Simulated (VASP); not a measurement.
# What a change does: band-structure calculation on SnO

System: SnO (F-43m, 2 atoms in the cell).
Method of the first run: DFT, PBE, plane waves, PAW (VASP 6.6.1).

The structure was built on a prototype by a generator. The geometry comes from this level: r2SCAN (a point of a series of strains). 

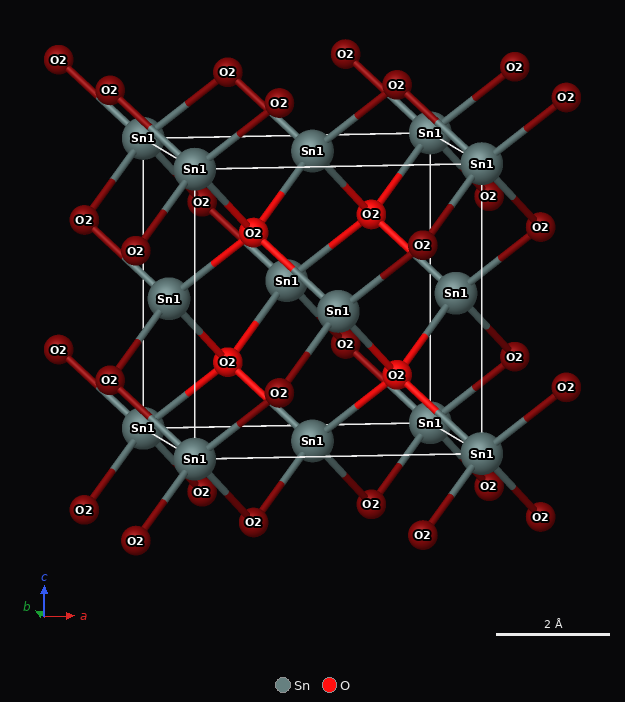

The input geometry (ball-and-stick view of the cell 4 times as large as that of the calculation, set on its symmetry axes, seen slightly off an axis; neighbours outside the cell are drawn fainter; atoms are numbered from 1 in the order of the input).

### INCAR, the first run
```
ENCUT = 520.000000
SIGMA = 0.020000
EDIFF = 1.00e-07
GGA = PE
PREC = Accurate
IBRION = -1
ISIF = 2
ISMEAR = -1
NBANDS = 17
NELM = 120
NSW = 0
LASPH = .TRUE.
LCHARG = .FALSE.
LWAVE = .FALSE.
LREAL = .FALSE.
```

### KPOINTS, the first run
```
KPOINTS created by Atomic Simulation Environment
0
Gamma
8 8 8
0 0 0
```

### KPOINTS_OPT, the first run
```
special points
7
Reciprocal
0.0000000000 0.0000000000 0.0000000000 1
-0.5000000000 -0.5000000000 0.0000000000 1
-0.3750000000 -0.3750000000 0.2500000000 1
-0.3750000000 0.0000000000 0.3750000000 1
0.0000000000 0.0000000000 0.5000000000 1
-0.5000000000 -0.2500000000 0.2500000000 1
-0.5000000000 -0.4000000000 0.1000000000 1
```

### POSCAR, the first run
```
Sn O
 1.0000000000000000
     0.0000000000000000    2.6031359865999999    2.6031359865999999
     2.6031359865999999    0.0000000000000000    2.6031359865999999
     2.6031359865999999    2.6031359865999999    0.0000000000000000
 Sn  O
   1   1
Cartesian
  0.0000000000000000  0.0000000000000000  0.0000000000000000
  1.3015679933000002  1.3015679933000002  1.3015679933000002
```

Launched with:
```bash
mpirun -np 1 vasp_std
```

Hardware: 1 CPU thread, shared host.

### OSZICAR and lines of OUTCAR (the first run)
```
N       E                     dE             d eps       ncg     rms          rms(c)
DAV:   1     0.148694419504E+03    0.14869E+03   -0.10245E+04  1027   0.175E+03
DAV:   2     0.161957824758E+01   -0.14707E+03   -0.13992E+03  1083   0.384E+02
DAV:   3    -0.119807703187E+02   -0.13600E+02   -0.13531E+02  1163   0.106E+02
DAV:   4    -0.122683544739E+02   -0.28758E+00   -0.28744E+00  1233   0.164E+01
DAV:   5    -0.122762590896E+02   -0.79046E-02   -0.79043E-02  1326   0.258E+00    0.867E+00
DAV:   6    -0.104918127029E+02    0.17844E+01   -0.12820E+01  1479   0.395E+01    0.477E+00
DAV:   7    -0.102730831514E+02    0.21873E+00   -0.17083E+00  1214   0.863E+00    0.140E+00
[...]
       N       E                     dE             ncg
DAV:   1     0.135707787953E+04   -0.48566E+04      248
DAV:   2     0.343291800815E+03   -0.10138E+04      286
DAV:   3     0.250785134225E+03   -0.92507E+02      276
DAV:   4     0.248756353200E+03   -0.20288E+01      296
DAV:   5     0.248702926723E+03   -0.53426E-01      319
DAV:   6     0.248701044639E+03   -0.18821E-02      321
DAV:   7     0.248700988285E+03   -0.56354E-04      313
DAV:   8     0.248700987947E+03   -0.33828E-06      312
DAV:   9     0.248700987942E+03   -0.44242E-08      231
[... from OUTCAR:]
   NELECT =      20.0000    total number of electrons
 E-fermi :   7.7737
  free  energy   TOTEN  =       -10.2579745683 eV
  energy  without entropy=      -10.2573994127  energy(sigma->0) =      -10.25768699
```

For the second run the input was changed thus:
```diff
-GGA = PE
+ALGO = Normal
+METAGGA = R2SCAN
-LCHARG = .FALSE.
+LCHARG = .TRUE.
+LELF = .TRUE.
```

What does this change do to the results?

The total energies belong to different methods, so their difference says nothing on which is more stable or more accurate. The pressure goes from 12.01 to 9.62 GPa. The functional changes from PBE to R2SCAN. The SCF takes 16 iterations against 14.

### OSZICAR and lines of OUTCAR (the second run)
```
N       E                     dE             d eps       ncg     rms          rms(c)
DAV:   1     0.126015422586E+03    0.12602E+03   -0.10444E+04  1027   0.178E+03
DAV:   2    -0.244179361197E+02   -0.15043E+03   -0.14320E+03  1091   0.392E+02
DAV:   3    -0.383612522068E+02   -0.13943E+02   -0.13875E+02  1170   0.109E+02
DAV:   4    -0.386621604398E+02   -0.30091E+00   -0.30074E+00  1257   0.169E+01
DAV:   5    -0.386709326115E+02   -0.87722E-02   -0.87715E-02  1359   0.272E+00    0.808E+00
DAV:   6    -0.320009764829E+02    0.66700E+01   -0.78657E+00  1506   0.411E+01    0.331E+00
DAV:   7    -0.320819476419E+02   -0.80971E-01   -0.61567E-01  1051   0.653E+00    0.156E+00
[...]
       N       E                     dE             ncg
DAV:   1     0.130260704041E+04   -0.49111E+04      248
DAV:   2     0.256478787160E+03   -0.10461E+04      278
DAV:   3     0.160222103437E+03   -0.96257E+02      284
DAV:   4     0.158173366691E+03   -0.20487E+01      296
DAV:   5     0.158113148927E+03   -0.60218E-01      327
DAV:   6     0.158110844758E+03   -0.23042E-02      313
DAV:   7     0.158110804545E+03   -0.40213E-04      313
DAV:   8     0.158110804091E+03   -0.45397E-06      336
DAV:   9     0.158110804089E+03   -0.22787E-08      223
[... from OUTCAR:]
   NELECT =      20.0000    total number of electrons
 E-fermi :   7.7857
  free  energy   TOTEN  =       -32.0724229173 eV
  energy  without entropy=      -32.0718477092  energy(sigma->0) =      -32.07213531
```

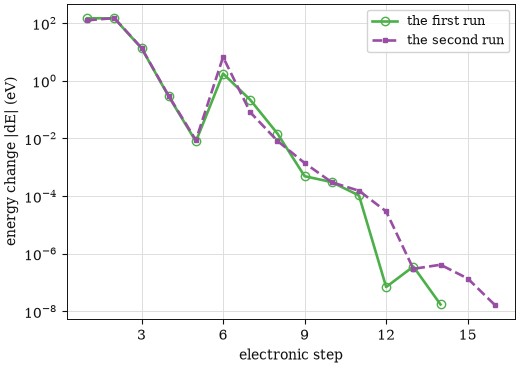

Convergence of the two runs: energy change |dE| against the electronic step. The first run takes 14 steps in all, and the second run takes 16.

### The two runs side by side

| quantity | the first run | the second run |
| --- | --- | --- |
| outcome | converged | converged |
| free energy per atom (eV) | −5.1290 | −16.0362 |
| gap on the mesh (eV) | 0.00 | 0.00 |
| pressure (GPa) | 12.01 | 9.62 |
| largest force (eV/Å) | 0.000 | 0.000 |
| SCF iterations | 14 | 16 |
| irreducible k-points | 29 | 29 |

For the first run: The cell is under a pressure of 12.0 GPa at this level, so it is not at its volume of zero pressure. For the second run: The cell is under a pressure of 9.6 GPa at this level, so it is not at its volume of zero pressure.

Wall time of the runs with 2 atoms in the input: PBE single point, 9.2 s; r2SCAN single point, 40 s. They ran on one MPI rank of Intel Xeon 6975P-C. Each time covers all that its run computed. The machines were shared, so the times are rough.
